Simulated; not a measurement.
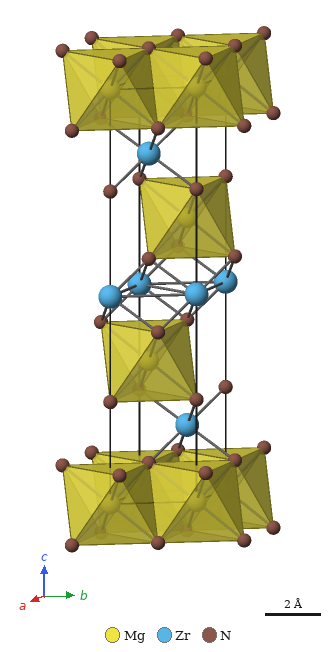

Reference structure: solid MgZrN$_{2}$ (a generated structure, set up in R-3m) at its r2SCAN-relaxed geometry. A polyhedral model of the conventional cell (3 times the calculation's cell), seen slightly off an axis. Lengths and directions refer to the drawn axes.

These are results of DFT, PBE, plane waves, PAW, not measurements. Set-up: plane-wave cutoff 420 eV; k-point mesh 10 × 10 × 10; occupations fermi dirac; smearing width 0.02 eV; no spin polarisation.

The variant: The cell is strained by −4.0 % along c and none across it (volume −4.0 %). The atoms were relaxed with r2SCAN under that strain, and this is a single point on that geometry.

What is the effect?

Answer. It costs 26.8 meV per atom. The pressure goes from 2.4 to 9.6 GPa. The principal stresses (compression positive) are 16.9 GPa along c and 6.0 GPa across it. The largest forces, 0.029 eV/Å, act on 2 N atoms of the calculation's cell. Near-neighbour distances before and after: Mg–N 2.290 → 2.249 Å, N–Zr 2.222 → 2.205 Å. The space group stays R-3m (No. 166).

Drawn alike, the variant:

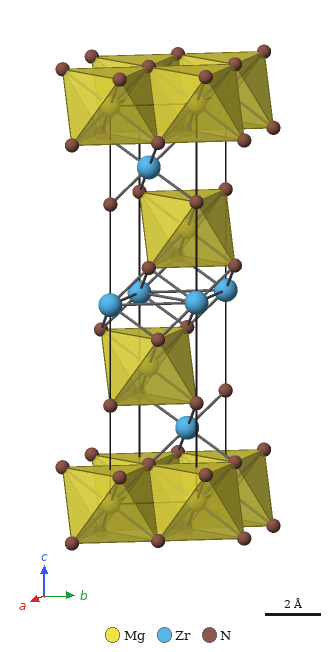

Of two timed runs behind this (PBE single point; inputs of 4 atoms), the shorter took 4.5 s of wall time and the longer 5.7 s, on 2 threads (processor not recorded). The program was a development build.
